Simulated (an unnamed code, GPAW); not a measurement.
# CdSe (10-10), 4 units in an electric field

Wanted: the out-of-plane polarisability of CdSe (10-10), 4 units.

Program: GPAW 26.7.0 and the unnamed code. Level of theory: unnamed-code plane waves; layer without images along its normal, relaxation of atoms and in-plane cell; PAW set soft_1, in the first sound run; inputs show where later runs differ. Results are calculated unless marked as measured.

## Step 1: The structure

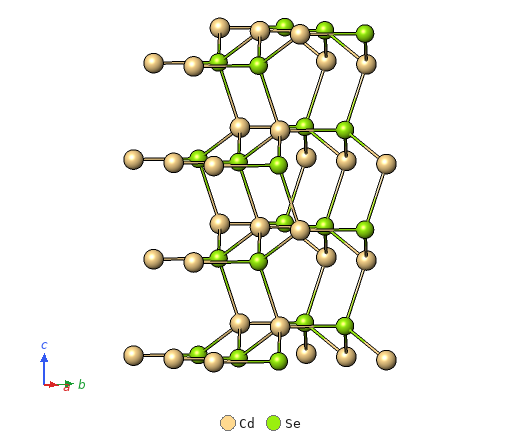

The cell as given, from the side, with the c axis up (cadmium orange, selenium green). 2×1×1 cells are drawn. Some periodic images of atoms are drawn too.

The cell holds 16 atoms: 8 Cd and 8 Se. Cell: a = 4.300 Å, b = 7.010 Å, c = 26.413 Å, α = 90.0°, β = 90.0°, γ = 90.0°. It derives from CdSe (wurtzite CdSe). Vacuum lies along c.

## Step 2: Relaxing the atoms

Forces are removed first; all later runs use this geometry.

input.yaml reads:

```yaml
crystal:
  lattice:
    - [4.3, 0.0, 0.0]
    - [0.0, 7.01, 0.0]
    - [0.0, 0.0, 26.4130307876]
  atoms:
    - { symbol: Cd, position: [0.0, 0.0, 0.2650207035] }
    - { symbol: Se, position: [0.0, 0.376, 0.2650207035] }
    - { symbol: Cd, position: [0.5, 0.5, 0.3120165628] }
    - { symbol: Se, position: [0.5, 0.876, 0.3120165628] }
    - { symbol: Cd, position: [0.5, 0.0, 0.4060082814] }
    - { symbol: Se, position: [0.5, 0.376, 0.4060082814] }
    - { symbol: Cd, position: [0.0, 0.5, 0.4530041407] }
    - { symbol: Se, position: [0.0, 0.876, 0.4530041407] }
    - { symbol: Cd, position: [0.0, 0.0, 0.5469958593] }
    - { symbol: Se, position: [0.0, 0.376, 0.5469958593] }
    - { symbol: Cd, position: [0.5, 0.5, 0.5939917186] }
    - { symbol: Se, position: [0.5, 0.876, 0.5939917186] }
    - { symbol: Cd, position: [0.5, 0.0, 0.6879834372] }
    - { symbol: Se, position: [0.5, 0.376, 0.6879834372] }
    - { symbol: Cd, position: [0.0, 0.5, 0.7349792965] }
    - { symbol: Se, position: [0.0, 0.876, 0.7349792965] }
  periodic: [true, true, false]
kpoints:
  mp_grid: { grid: [7, 4, 1] }
hamiltonian:
  xc: pbe
  pseudopotentials: { kind: paw, paw: { folder: soft_1 } }
scf:
  occupations: { method: fermi_dirac, width: 0.05 }
relax:
  f_tol: 0.01
  max_steps: 90
  cell: {}
```

Started as:

```sh
$ dft run input.yaml --threads 4 --pin off --max-ram 8192MiB --backend cpu --events-out ev --progress --plain --runs-dir out
```

Numbers of over 12 decimals in the logs are rounded to 6 here.

Output:

```text
Warning: crystal.periodic: the lattice vector that does not repeat stood 0.000° off the slab's normal, 26.413 Å along it as the deck builds it. The run solves the slab on a vector along the normal, 48.626 Å long, with every atom where it was (on the deck's vector they left 14.00 Å outside them, and the widest stretch free of ions among them is 2.48 Å). A fractional position that the run reports is one of the run's ce [...]
crystal.periodic: the lattice vector that does not repeat stood 0.000° off the slab's normal, 26.413 Å along it as the deck builds it. The run solves the slab on a vector along the normal, 48.626 Å long, with every atom where it was (on the deck's vector they left 14.00 Å outside them, and the widest stretch free of ions among them is 2.48 Å). A fractional position that the run reports is one of the run's cell, which [...]
Engine: dft, aarch64-unknown-linux-gnu
Pseudopotentials: kind: paw
Pseudopotential: Cd, paw, valence charge 20, recommended cutoff 420 eV (normal), soft_1/Cd.paw
Pseudopotential: Se, paw, valence charge 16, recommended cutoff 420 eV (normal), soft_1/Se.paw
Functional definition: PBE
  parameter kappa = 0.804
  parameter beta = 0.066725
  exchange = pbe_x(kappa = kappa, mu = beta*pi^2/3)
  correlation = pbe_c(beta = beta)
Crystal: 16 atoms, lattice volume = 1465.735 Å³
Basis set: ecut = 420 eV, 28679 PW (Γ), exchange–correlation on 60×96×720 points (8 copies of the dense FFT grid, shifted against one another)
Bands: 173, of which v1, the nominal top of the filled ones, is band 144 counted from 1 (143 counted from 0)
Symmetry: 4 space group operations
Space group: Pmc21 (ITA 26), of the structure as read, at distance tolerance 1.1e-4 Å
k-points: 12 of 28 (time reversal used)
Non-local potential: Cd, projectors of the file, l = 0: 3, l = 1: 2, l = 2: 2, l = 3: 1
Non-local potential: Se, projectors of the file, l = 0: 2, l = 1: 2, l = 2: 3, l = 3: 1
PAW form: soft (Blöchl's): semilocal exchange-correlation on the pseudo side does not see the compensation charge
PAW one-centre angular grid: Cd, 590 points (default); XC on 64 Gauss nodes
PAW one-centre angular grid: Se, 590 points (default); XC on 64 Gauss nodes
Initial density: superposition of atomic densities (neutral atoms: chi_scale 0, normalization atom)
Initial wavefunctions: pseudopotential atomic-orbital guess
Functional: x = pbe(κ = 0.804, μ = 0.219515), c = pbe(β = 0.066725)
SCF iter   1: F=—  HF=-109800.925210 eV  |F-HF|=—  |Δ(HF+E_count)|=         —  Δρ=1.88e-2  dr2=1.21e1  ethr=3.10e-3  ⟨swp⟩=10.6  Hψ=10077  notcnv=0  defer=139
preconditioner: auto → Resta (q_TF=auto, 2.080 Å⁻¹)  ε∞=2.1  [insulator: Δε(μ)=1.318 eV  Ē_g=11.174 eV  σ=0.050 eV  W_gap=1.00  n_scr=246 (ndim 8)  ℏωp=11.6 eV  f_vac=0.681  D(μ)=0.00/eV (n_scr^D=0)  ε∞_Penn≈2.1  vacuum switching on, ρ_ref=9.1e-3 e/Å³]
SCF iter   2: F=—  HF=-109797.179356 eV  |F-HF|=—  |Δ(HF+E_count)|=    3.75e0  Δρ=7.59e-3  dr2=7.07e-1  ethr=3.10e-3  ⟨swp⟩=3.4  Hψ=3420  notcnv=0  defer=252
SCF iter   3: F=—  HF=-109797.003309 eV  |F-HF|=—  |Δ(HF+E_count)|=   1.76e-1  Δρ=3.13e-3  dr2=1.43e-1  ethr=2.45e-4  ⟨swp⟩=3.3  Hψ=4221  notcnv=0  defer=244
SCF iter   4: F=—  HF=-109797.000847 eV  |F-HF|=—  |Δ(HF+E_count)|=   2.46e-3  Δρ=1.03e-3  dr2=1.46e-2  ethr=4.95e-5  ⟨swp⟩=3.0  Hψ=3269  notcnv=0  defer=244
SCF iter   5: F=—  HF=-109797.003243 eV  |F-HF|=—  |Δ(HF+E_count)|=   2.40e-3  Δρ=2.53e-4  dr2=5.51e-3  ethr=5.05e-6  ⟨swp⟩=2.8  Hψ=4305  notcnv=0  defer=242
SCF iter   6: F=—  HF=-109797.002760 eV  |F-HF|=—  |Δ(HF+E_count)|=   4.83e-4  Δρ=1.07e-4  dr2=4.65e-4  ethr=1.91e-6  ⟨swp⟩=2.6  Hψ=2537  notcnv=0  defer=242
SCF iter   7: F=—  HF=-109797.002808 eV  |F-HF|=—  |Δ(HF+E_count)|=   4.80e-5  Δρ=4.52e-5  dr2=3.78e-5  ethr=1.61e-7  ⟨swp⟩=2.9  Hψ=2854  notcnv=0  defer=242
SCF iter   8: F=—  HF=-109797.003080 eV  |F-HF|=—  |Δ(HF+E_count)|=   2.72e-4  Δρ=1.63e-5  dr2=7.38e-6  ethr=1.31e-8  ⟨swp⟩=3.0  Hψ=3288  notcnv=0  defer=242
SCF iter   9: F=—  HF=-109797.003084 eV  |F-HF|=—  |Δ(HF+E_count)|=   4.31e-6  Δρ=5.16e-6  dr2=7.41e-7  ethr=2.56e-9  ⟨swp⟩=3.0  Hψ=3004  notcnv=0  defer=242
SCF iter  10: F=-109797.003085 eV  HF=-109797.003085 eV  |F-HF|=1.04e-7  |Δ(HF+E_count)|=   5.67e-7  Δρ=1.75e-6  dr2=5.45e-8  ethr=3.47e-11  ⟨swp⟩=6.0  Hψ=7787  notcnv=0
SCF 1 converged in 10 iterations: F = -109797.003085 eV  dr2 = 5.45e-8
  greatest PAW one-centre occupation: 1.000 electrons in one spin orbital (limit 2), on the Cd atom at site 12 (counted from 0), in its partial waves of l = 0
relax step   1: F+E_penalty+E_count = -109797.00308511 eV  Δ(F+E_penalty+E_count) = +0.000e0 eV  max|allowed force component| = 7.637e-1 eV/Å  Δτ_max = 0.0000 Å  P = +2.939 N/m  Ω = 1465.735 Å³  fix = [c, alpha, beta]  reactions: c +0.000 N/m  (10 SCF iters, dr2 threshold 1.00e-7 eV, accepted)
Crystal: 16 atoms, lattice volume = 1495.252 Å³
Basis set: ecut = 420 eV, 29243 PW (Γ), exchange–correlation on 60×96×720 points (8 copies of the dense FFT grid, shifted against one another)
Initial density: handed on by an earlier stage of this run
Initial wavefunctions: those handed on with the density
iter 1 solved again at ethr=8.06e-5 eV; its pass at ethr=3.10e-3 eV (dr2=2.32e-1 eV) is discarded
SCF iter   1: F=—  HF=-109797.754409 eV  |F-HF|=—  |Δ(HF+E_count)|=         —  Δρ=2.72e-3  dr2=2.29e-1  ethr=8.06e-5  ⟨swp⟩=8.7  Hψ=11951  notcnv=0  defer=7
preconditioner: auto → Resta (q_TF=auto, 2.073 Å⁻¹)  ε∞=2.0  [insulator: Δε(μ)=0.706 eV  Ē_g=11.373 eV  σ=0.050 eV  W_gap=1.00  n_scr=246 (ndim 8)  ℏωp=11.5 eV  f_vac=0.688  D(μ)=0.00/eV (n_scr^D=0)  ε∞_Penn≈2.0  vacuum switching on, ρ_ref=9.4e-3 e/Å³]
SCF iter   2: F=—  HF=-109797.705247 eV  |F-HF|=—  |Δ(HF+E_count)|=   4.92e-2  Δρ=1.42e-3  dr2=2.53e-2  ethr=7.97e-5  ⟨swp⟩=4.9  Hψ=3872  notcnv=0  defer=29
SCF iter   3: F=—  HF=-109797.703177 eV  |F-HF|=—  |Δ(HF+E_count)|=   2.07e-3  Δρ=5.65e-4  dr2=6.39e-3  ethr=8.80e-6  ⟨swp⟩=2.8  Hψ=3507  notcnv=0  defer=96
SCF iter   4: F=—  HF=-109797.703850 eV  |F-HF|=—  |Δ(HF+E_count)|=   6.73e-4  Δρ=1.78e-4  dr2=2.24e-3  ethr=2.22e-6  ⟨swp⟩=2.3  Hψ=2872  notcnv=0  defer=101
SCF iter   5: F=—  HF=-109797.703647 eV  |F-HF|=—  |Δ(HF+E_count)|=   2.03e-4  Δρ=9.55e-5  dr2=1.53e-4  ethr=7.79e-7  ⟨swp⟩=2.6  Hψ=2414  notcnv=0  defer=101
SCF iter   6: F=—  HF=-109797.703862 eV  |F-HF|=—  |Δ(HF+E_count)|=   2.15e-4  Δρ=2.99e-5  dr2=1.27e-5  ethr=5.32e-8  ⟨swp⟩=3.0  Hψ=3300  notcnv=0  defer=114
SCF iter   7: F=—  HF=-109797.703866 eV  |F-HF|=—  |Δ(HF+E_count)|=   4.02e-6  Δρ=7.71e-6  dr2=1.82e-6  ethr=4.41e-9  ⟨swp⟩=2.8  Hψ=3486  notcnv=0  defer=114
[...]
relax step   4: F+E_penalty+E_count = -109798.04336388 eV  Δ(F+E_penalty+E_count) = -7.392e-2 eV  max|allowed force component| = 1.542e-1 eV/Å  Δτ_max = 0.1357 Å  P = +0.345 N/m  Ω = 1504.940 Å³  energy of the carried Pulay correction = -1.830e-3 eV  fix = [c, alpha, beta]  reactions: c +0.000 N/m  (8 SCF iters, dr2 threshold 1.60e-6 eV, accepted)
[...]
relax step   5: F+E_penalty+E_count = -109798.06749700 eV  Δ(F+E_penalty+E_count) = -2.413e-2 eV  max|allowed force component| = 6.790e-2 eV/Å  Δτ_max = 0.1221 Å  P = +0.318 N/m  Ω = 1502.517 Å³  energy of the carried Pulay correction = -1.719e-3 eV  fix = [c, alpha, beta]  reactions: c +0.000 N/m  (7 SCF iters, dr2 threshold 1.49e-6 eV, accepted)
[...]
relax step   6: F+E_penalty+E_count = -109798.07086303 eV  Δ(F+E_penalty+E_count) = -3.366e-3 eV  max|allowed force component| = 1.336e-2 eV/Å  Δτ_max = 0.0246 Å  P = -0.054 N/m  Ω = 1510.579 Å³  energy of the carried Pulay correction = -2.086e-3 eV  fix = [c, alpha, beta]  reactions: c +0.000 N/m  (7 SCF iters, dr2 threshold 2.88e-7 eV, accepted)
[...]
relax step   7: F+E_penalty+E_count = -109798.07128088 eV  Δ(F+E_penalty+E_count) = -4.179e-4 eV  max|allowed force component| = 1.972e-3 eV/Å  Δτ_max = 0.0104 Å  P = +0.005 N/m  Ω = 1508.900 Å³  energy of the carried Pulay correction = -2.010e-3 eV  fix = [c, alpha, beta]  reactions: c +0.000 N/m  (7 SCF iters, dr2 threshold 1.12e-8 eV, accepted)
Initial wavefunctions: pseudopotential atomic-orbital guess (no wavefunctions were taken with the density)
iter 1 solved again at ethr=7.00e-7 eV; its pass at ethr=3.10e-3 eV (dr2=2.02e-3 eV) is discarded
SCF iter   1: F=—  HF=-109798.010268 eV  |F-HF|=—  |Δ(HF+E_count)|=         —  Δρ=2.98e-4  dr2=4.98e-5  ethr=7.00e-7  ⟨swp⟩=8.4  Hψ=20028  notcnv=0  defer=14
preconditioner: auto → Resta (q_TF=auto, 2.070 Å⁻¹)  ε∞=2.0  [insulator: Δε(μ)=0.983 eV  Ē_g=11.358 eV  σ=0.050 eV  W_gap=1.00  n_scr=246 (ndim 8)  ℏωp=11.5 eV  f_vac=0.687  D(μ)=0.00/eV (n_scr^D=0)  ε∞_Penn≈2.0  vacuum switching on, ρ_ref=9.4e-3 e/Å³]
SCF iter   2: F=—  HF=-109798.052430 eV  |F-HF|=—  |Δ(HF+E_count)|=   4.22e-2  Δρ=1.49e-4  dr2=1.81e-5  ethr=1.73e-8  ⟨swp⟩=3.8  Hψ=4387  notcnv=0  defer=44
SCF iter   3: F=—  HF=-109798.067333 eV  |F-HF|=—  |Δ(HF+E_count)|=   1.49e-2  Δρ=6.94e-5  dr2=5.20e-6  ethr=6.30e-9  ⟨swp⟩=3.8  Hψ=3482  notcnv=0  defer=47
SCF iter   4: F=—  HF=-109798.072119 eV  |F-HF|=—  |Δ(HF+E_count)|=   4.79e-3  Δρ=2.42e-5  dr2=1.23e-6  ethr=1.80e-9  ⟨swp⟩=3.2  Hψ=3292  notcnv=0  defer=58
SCF iter   5: F=—  HF=-109798.072882 eV  |F-HF|=—  |Δ(HF+E_count)|=   7.64e-4  Δρ=1.06e-5  dr2=2.00e-7  ethr=4.26e-10  ⟨swp⟩=3.0  Hψ=2893  notcnv=0  defer=58
SCF iter   6: F=—  HF=-109798.073119 eV  |F-HF|=—  |Δ(HF+E_count)|=   2.36e-4  Δρ=3.34e-6  dr2=2.22e-8  ethr=6.94e-11  ⟨swp⟩=3.5  Hψ=2951  notcnv=0  defer=58
SCF iter   7: F=—  HF=-109798.073165 eV  |F-HF|=—  |Δ(HF+E_count)|=   4.63e-5  Δρ=6.74e-7  dr2=2.68e-9  ethr=7.72e-12  ⟨swp⟩=4.1  Hψ=3561  notcnv=0  defer=58
SCF iter   8: F=—  HF=-109798.073169 eV  |F-HF|=—  |Δ(HF+E_count)|=   4.17e-6  Δρ=1.53e-7  dr2=2.12e-10  ethr=1.00e-12  ⟨swp⟩=3.1  Hψ=2913  notcnv=0  defer=58
SCF iter   9: F=—  HF=-109798.073169 eV  |F-HF|=—  |Δ(HF+E_count)|=   4.12e-7  Δρ=4.77e-8  dr2=4.30e-11  ethr=1.00e-12  ⟨swp⟩=5.0  Hψ=9229  notcnv=0
SCF iter  10: F=-109798.073170 eV  HF=-109798.073170 eV  |F-HF|=6.39e-9  |Δ(HF+E_count)|=   1.96e-8  Δρ=1.30e-8  dr2=2.48e-12  ethr=1.00e-12  ⟨swp⟩=5.0  Hψ=6611  notcnv=0
SCF 8 converged in 10 iterations: F = -109798.073170 eV  dr2 = 2.48e-12
relax step   8: F+E_penalty+E_count = -109798.07316952 eV  Δ(F+E_penalty+E_count) = -1.889e-3 eV  max|allowed force component| = 1.972e-3 eV/Å  Δτ_max = 0.0000 Å  P = +0.000 N/m  Ω = 1508.900 Å³  fix = [c, alpha, beta]  reactions: c +0.000 N/m  stress off target by 1.13e-2 N/m on what of the cell is left free  SCF on the basis re-selected at this cell (its energy is not comparable with the rows above)  (10 SCF iters)
basis re-selected at this cell: Δ(F+E_penalty+E_count) = -1.889e-3 eV, ΔP = -0.005 N/m vs the last step (what re-selecting the basis moved, of the pressure what is left beyond the Pulay correction that the steps carried, after the strain that the cell walked since its last selection, with what the two solves' SCF thresholds leave and, on support functions, any second-order correction that the steps lacked; it is no m [...]
SCF converged after 10 iterations
Free energy (F): -109798.073170 eV
Harris-Foulkes:  -109798.073170 eV  (|F-HF|=6.39e-9)
Internal energy: -109798.073164 eV  (E = F + TS)
E sigma→0 (E₀):  -109798.073167 eV
Entropy (-TS):   -0.000005 eV (-0.000 meV/atom)
Fermi energy:    -5.150736 eV
--- Per-component energies (eV) ---
  E_band       = -10878.613072
  E_kinetic    = 4403.695736
  E_local      = -1802827.255510  (includes V_loc(G=0)·N_el)
  E_nonlocal   = -1873.465697
  E_hartree    = 898835.871577
  E_xc         = -1930.828362
  E_vxc        = -2287.868927  (∫ρ·V_xc dr)
  E_paw        = -49835.787579  (= ΣΔE_a)
  E_vpaw       = -5965.461018  (= ΣTr[D̂ρ^β])
  E_aug_tail   = -0.000329  (compensation charges beyond the density's cutoff)
  E_ewald      = 843429.697000
  E_smearing   = -0.000005  (= −TS)
  E_closure    = -0.000000  (closes the sum)
  Σ components = -109798.073170   (vs F -109798.073170, Δ=0.00e0)
--- Forces (eV/Å), atoms counted from 1 ---
  atom   1  Cd    -0.00000000     0.00197184    -0.00085101
  atom   2  Se     0.00000000    -0.00190714    -0.00059416
  atom   3  Cd    -0.00000000    -0.00078171    -0.00100575
  atom   4  Se    -0.00000000     0.00114466     0.00065029
  atom   5  Cd     0.00000000     0.00006508     0.00013975
  atom   6  Se    -0.00000000     0.00144448     0.00183484
  atom   7  Cd     0.00000000    -0.00119830    -0.00047154
  atom   8  Se     0.00000000    -0.00073907    -0.00042100
  atom   9  Cd     0.00000000    -0.00119830     0.00047154
  atom  10  Se     0.00000000    -0.00073907     0.00042100
  atom  11  Cd     0.00000000     0.00006508    -0.00013975
  atom  12  Se    -0.00000000     0.00144448    -0.00183484
  atom  13  Cd    -0.00000000    -0.00078171     0.00100575
  atom  14  Se    -0.00000000     0.00114466    -0.00065029
  atom  15  Cd    -0.00000000     0.00197184     0.00085101
  atom  16  Se     0.00000000    -0.00190714     0.00059416
  max |Σ_I F_I| component: 3.35e-7 eV/Å
--- 2D stress c σ (N/m, compression-positive) ---
        0.011330       0.000000       0.000000
        0.000000      -0.010437       0.000000
        0.000000       0.000000       0.000000
  P = ½ c Tr σ = 0.0004 N/m
--- Relaxed structure (7 steps of the walk, 7 accepted, 1 SCFs on fresh bases) ---
  F+E_penalty+E_count = -109798.07316952 eV   max|allowed force component| = 1.972e-3 eV/Å   (the final SCF, on the basis selected at the relaxed cell)
  cell:  # Å, volume = 1508.8997 Å³
    - [4.335301, 0.0, 0.0]
    - [0.0, 7.157675, 0.0]
    - [0.0, 0.0, 48.626062]
  atoms:
    - { symbol: Cd, position: [0.0, 0.053210, 0.153690] }
    - { symbol: Se, position: [0, 0.387909, 0.135585] }
    - { symbol: Cd, position: [0.5, 0.482189, 0.163828] }
    - { symbol: Se, position: [0.5, 0.867267, 0.168229] }
    - { symbol: Cd, position: [0.5, -0.00808302, 0.220840] }
    - { symbol: Se, position: [0.5, 0.367290, 0.217338] }
    - { symbol: Cd, position: [0.0, 0.489223, 0.244063] }
    - { symbol: Se, position: [0, 0.864995, 0.246884] }
    - { symbol: Cd, position: [0, -0.010777, 0.299124] }
    - { symbol: Se, position: [0.0, 0.364995, 0.296302] }
    - { symbol: Cd, position: [0.5, 0.491917, 0.322346] }
    - { symbol: Se, position: [0.5, 0.867290, 0.325848] }
    - { symbol: Cd, position: [0.5, -0.017811, 0.379359] }
    - { symbol: Se, position: [0.5, 0.367267, 0.374958] }
    - { symbol: Cd, position: [0.0, 0.553210, 0.389497] }
    - { symbol: Se, position: [0, 0.887909, 0.407602] }
```

Elapsed: 13 min, on 4 threads of Arm Neoverse V1, shared host; peak memory 5.4 GiB.

Step by step:

```
step  energy less that of the first step (eV)  largest force component (eV/Å)  volume (Å³)
   1                                   0.0000                          0.7637      1465.74
   2                                  -0.7008                          0.4615      1495.25
   3                                  -0.9664                          0.2588      1514.02
   4                                  -1.0403                          0.1542      1504.94
   5                                  -1.0644                          0.0679      1502.52
   6                                  -1.0678                          0.0134      1510.58
   7                                  -1.0682                          0.0020      1508.90
  8*                                  -1.0701                          0.0020      1508.90
```

Relaxation steps marked * repeat the geometry before them on a plane-wave basis chosen anew for their cell, so energy and pressure can jump there.

The run keeps the 4 symmetry operations that it works with, so distortions that break them were not tested.

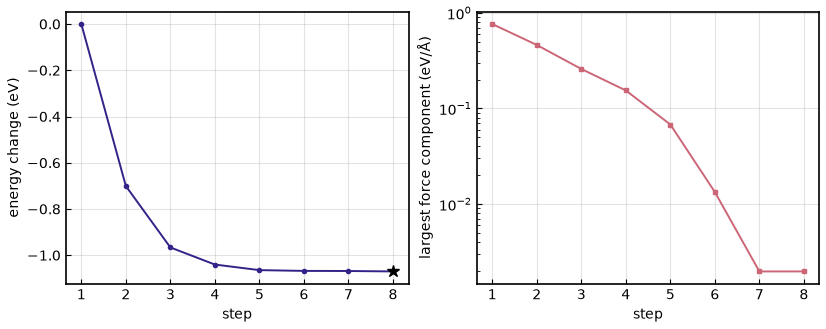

Energy and largest force along the relaxation. Stars mark steps on a basis chosen anew.

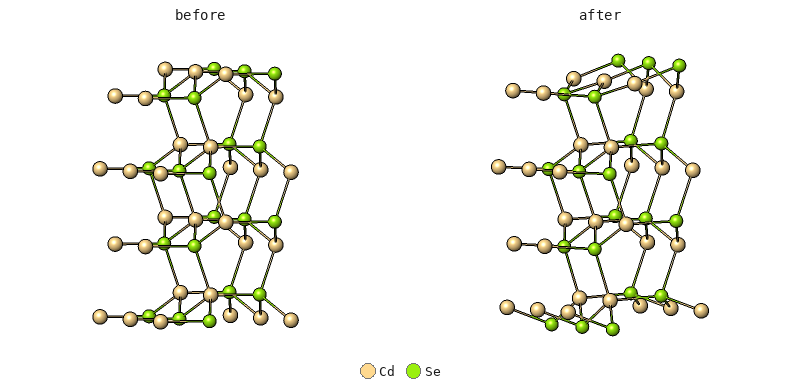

Before and after, at one scale.

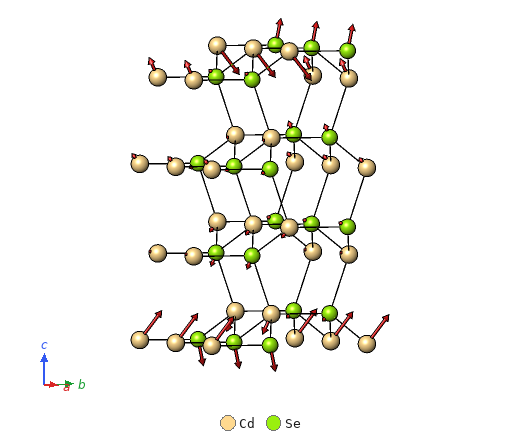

Displacements in the relaxation, exaggerated, measured against the changing cell; the longest in the cell stands for 0.61 Å. 2×1×1 cells are drawn. Some periodic images of atoms are drawn too.

```
cell as run  before  after  change
      a (Å)   4.300  4.335  +0.8 %
      b (Å)   7.010  7.158  +2.1 %
```

The atoms that moved most (Å, along periodic axes as changes of fractional coordinates times the final cell, across vacuum about the mean position):

```
atom     dx      dy      dz  length
 Cd1  0.000   0.381   0.473   0.608
Cd15  0.000   0.381  -0.473   0.608
Se16  0.000   0.085   0.407   0.416
 Se2  0.000   0.085  -0.407   0.416
 Cd3  0.000  -0.127  -0.275   0.303
Cd13  0.000  -0.127   0.275   0.303
Se12  0.000  -0.062   0.156   0.168
 Se6  0.000  -0.062  -0.156   0.168
```

Numbers from this step:

| Property | Result |
| --- | --- |
| free energy | -109798.0732 eV |
| gap by band count | 0.9837 eV |
| symmetry operations | 4 |

The relaxation lowered the energy of the cell by 1.07 eV.

(Continued in part 2 of 3.)

[Logs are printed without paths, hosts, clocks, repeated set-up lines and the standing remarks that a program may print on its own settings, such as how far it seeks lower states.]

[Hosts, paths, dates, database ids (printed as entryN), source tags and the programs' standing remarks are cut or masked in the printed files.]
